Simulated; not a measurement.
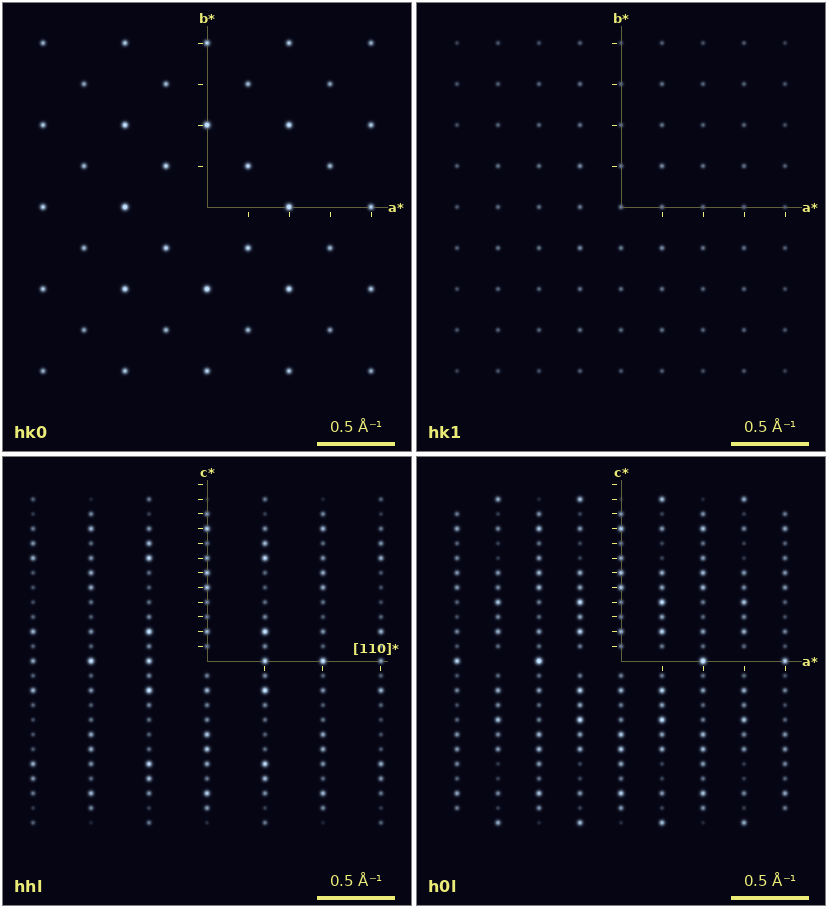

Simulated precession-type sections (X-rays; kinematic intensities, B = 0.5 Å²). The ticks mark integer indices of the conventional cell.

The compound is HfGeTe. Structure: the end point of a relaxation with DFT, PAW plane waves, pbe, spin-orbit; the starting structure was generated, so it need not be a known form of this composition.

**Read the reciprocal cell and give the direct cell.**

a* = 0.267, b* = 0.267, c* = 0.096 Å⁻¹; the cell is tetragonal with a = 3.74 Å, c = 10.43 Å.

**Which reflection conditions do the layers show?**

Reflections are present only under these conditions. hkl: no condition; hk0: h + k = 2n; h0l: no condition; hhl: no condition; h00: h = 2n; 00l: no condition. The lattice is primitive (P). A few very weak reflections are below the display threshold.

**Which space groups fit?**

The intensities have Laue symmetry 4/mmm (the hk0 layer shows 4mm, hk1 shows 4mm). With these conditions only P4/nmm (No. 129) fits.

Cost: the run behind this (6 atoms in its input) took 9.6 min of wall time on 2 threads of Arm Neoverse V2. Command: `dft run input.yaml --threads 2 --pin off --max-ram 3584MiB --backend cpu --events-out ev --progress --plain --runs-dir out`. The host was shared, and the program was a development build.
